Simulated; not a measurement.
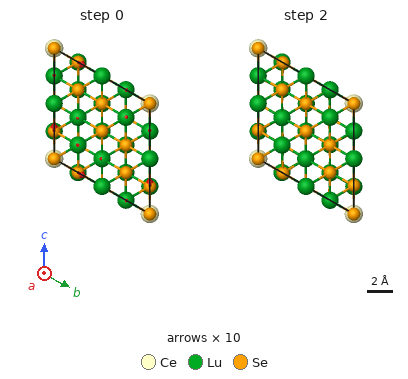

The structure of a defect cell of composition CeLu15Se16 before (left) and after (right) a relaxation, at one scale. The red arrows give the displacements, 10 times their true length.

The picture is a ball-and-stick view of the cell of the calculation, seen along the a axis.

All numbers below come from DFT PBEsol, scalar-relativistic, plane waves, PAW. Settings: plane-wave cutoff 420 eV; k-point mesh 3 × 3 × 3; occupations gaussian; smearing width 0.05 eV; collinear spin; atoms relaxed in a fixed cell; force threshold 0.03 eV/Å; at most 40 steps.

**Describe what moved and what it gained.**

The run was cut off at its time limit before the relaxation converged, so the last structure is only a point on the way. The largest moves, 0.095 Å, are those of Se atoms. By element the largest moves are Se 0.095 Å, Lu 0.024 Å. Ce stays in place. The cell stays as it was. Among the contacts that change: Ce–Se 2.775 → 2.871 Å, Lu–Se 2.775 → 2.680 Å, Lu–Se 2.775 → 2.792 Å, Lu–Se 2.775 → 2.761 Å. Bond angles that change, for instance: Se–Lu–Se 90.0° → 94.6°, Lu–Se–Lu 180.0° → 175.4°, Se–Lu–Se 180.0° → 177.3°. Over 1 accepted move (2 points after the start) the energy falls by 0.174 eV per cell of the calculation. The largest force component goes from 0.81 to 0.3 eV/Å. The line search rejected the trial step at point 1 of the run, counted from 0. The program noted that the starting moments weren't kept. The run took 29 min on 8 threads of Arm Neoverse V2, on a shared host, peak memory 11 GiB.

Limits of the set-up: 4f states are treated without a Hubbard U.
